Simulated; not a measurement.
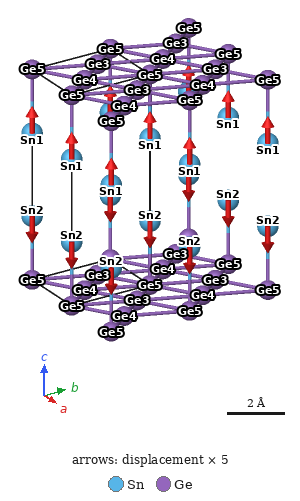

A relaxation of solid Sn₂Ge₃ (a generated structure, set up in P6/mmm) (coarse preliminary run). The starting structure is drawn; red arrows show the displacements (the part carried along by the change of the cell is left out), 5 times their true length.

Style: ball-and-stick. Shown: the cell of the calculation, repeated 2 × 2 × 1 with one cell outlined, slightly off an axis.

Level of theory: DFT PBE, scalar-relativistic, plane waves, PAW. Set-up: plane-wave cutoff 420 eV; k-point mesh 6 × 6 × 2; occupations gaussian; smearing width 0.1 eV; no spin polarisation; cell and atoms relaxed; force threshold 0.04 eV/Å; at most 70 steps.

Question: Atoms of which element are displaced furthest, and by how much?

Answer: Tin: up to 0.20 Å, against 0.00 Å for germanium.

Question: Describe the change and its energy.

Answer: After 7 accepted moves (9 points after the start) the energy has fallen by 696 meV per atom. The largest force component goes from 3.6 to 0.039 eV/Å. The pressure goes from 25.77 to 0.06 GPa. The SCF was repeated twice at an unchanged geometry on a basis and grid sized afresh for the cell, which shifted the energy by 23.6 meV per atom at most. The largest moves relative to the cell, 0.20 Å, are those of Sn1 and Sn2. Sn2 goes along −c. Ge stays in place. Cell: a = b 4.269 → 4.892 Å (+14.6 %), c 7.686 → 9.211 Å (+19.8 %). Volume +57.4 %. Near-neighbour distances that change, for instance: Ge3–Ge4 2.464 → 2.824 Å, Sn1–Ge5 2.330 → 2.592 Å. The space group stays P6/mmm (No. 191). The run took 69 s on 1 thread of Arm Neoverse V1 (shared host), peak memory 0.42 GiB.

Limits of the set-up: the k-point mesh may be coarse for a cell with partly filled bands.
